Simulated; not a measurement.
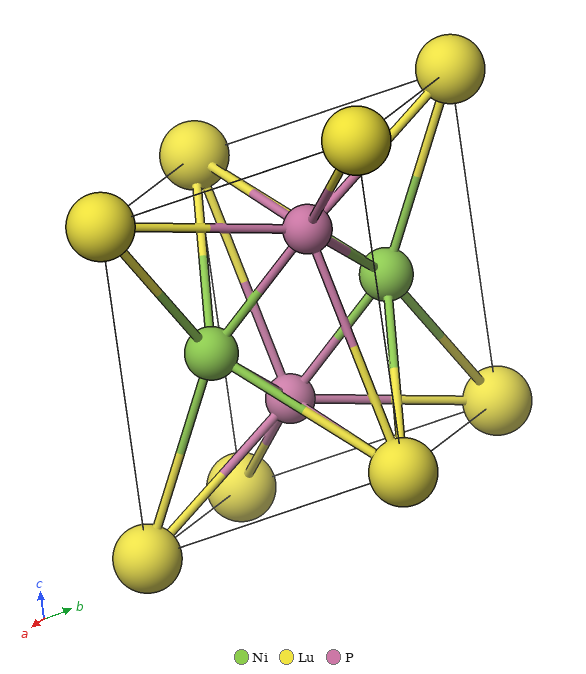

Structure drawing (ball-and-stick), viewed slightly off an axis. Lines trace the edges of the simulation cell.

```
CELL_PARAMETERS angstrom
0.00000 3.80221 0.00000
3.80221 0.00000 0.00000
1.90111 1.90111 -4.56139
ATOMIC_POSITIONS crystal
Ni 0.75000 0.25000 0.50000
Ni 0.25000 0.75000 0.50000
Lu 0.00000 0.00000 0.00000
P 0.37500 0.37500 0.25000
P 0.62500 0.62500 0.75000
```

Results below were computed with an electronic-structure code, DFT, PAW plane waves, r2SCAN; the settings were an energy cutoff of 500 eV, a 10×10×10 mesh of k-points, Fermi-Dirac smearing of 0.1 eV, no spin polarisation (a spin-restricted run, not always the ground state).

Q: Give the Bader charge of each element.

A: Lu +1.71 e; Ni -0.09 e; P -0.77 e.

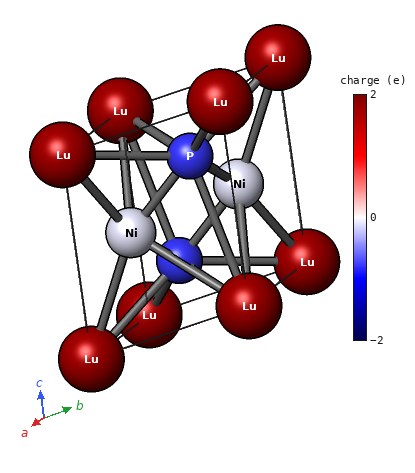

The atoms coloured by those charges.

This is a generated cell, made by putting these elements into a known structure type (the compound may or may not exist in this form), not relaxed. The program was used for an electronic-structure calculation on it.

At this level of theory the cell isn't at rest (compressed, at 4 GPa and force components up to 0.6 eV/Å), so its distances can differ from those at equilibrium, the more so the softer the solid.

Run time: the run behind this (5 atoms in its input) took 2.2 min on one thread of Arm Neoverse V1, with a peak memory of 0.72 GiB. Launch command: `dft run input.yaml --threads 1 --pin off --max-ram 2560MiB --backend cpu --events-out ev --progress --plain --runs-dir out`. The host was shared, and the program was a development build.
